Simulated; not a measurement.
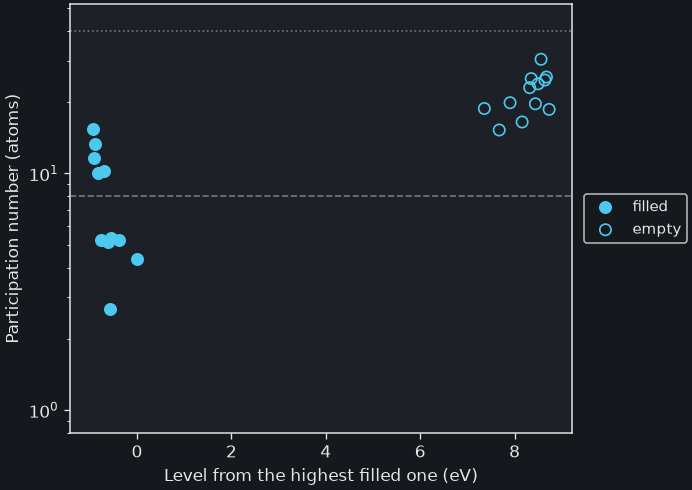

Levels near the gap of a 40-atom cell against the number of atoms over which each spreads (dotted: all atoms; dashed: a fifth of them). Host CsCaF₃ with Cs on a site of Ca and Ca on a site of Cs.

System: Ca$_{8}$Cs$_{8}$F$_{24}$ (defect cell), 40 atoms in the cell.

DFT, r2SCAN, PAW, plane waves, one k point, (0.25, 0.25, 0.25), 500 eV cutoff, Fermi-Dirac smearing of 0.01 eV.

Which of these levels are localised (under the dashed line)?

7 of the 24 levels shown spread over less than a fifth of the cell; the most localised are −0.77 eV (filled, over about 5 atoms, mostly F), −0.62 eV (filled, over about 5 atoms, mostly F), −0.61 eV (filled, over about 5 atoms, mostly F), −0.58 eV (filled, over about 3 atoms, mostly F), −0.39 eV (filled, over about 5 atoms, mostly F) and 0.00 eV (filled, over about 4 atoms, mostly F).

How far apart are the highest filled and the lowest empty level?

The lowest empty level lies 7.36 eV above the highest filled one.

One k point in a finite cell, so levels carry errors of tenths of an eV.

Time and hardware: the r2SCAN single point behind this (40 atoms in its input) took 9.7 s of wall time on 8 threads of Intel Xeon 6975P-C. The command was `dft run in.yaml --threads 8 --pin off --max-ram 13300MiB --runs-dir r --events-out ev --progress --plain`. The host was shared with other jobs. The program was a development build.
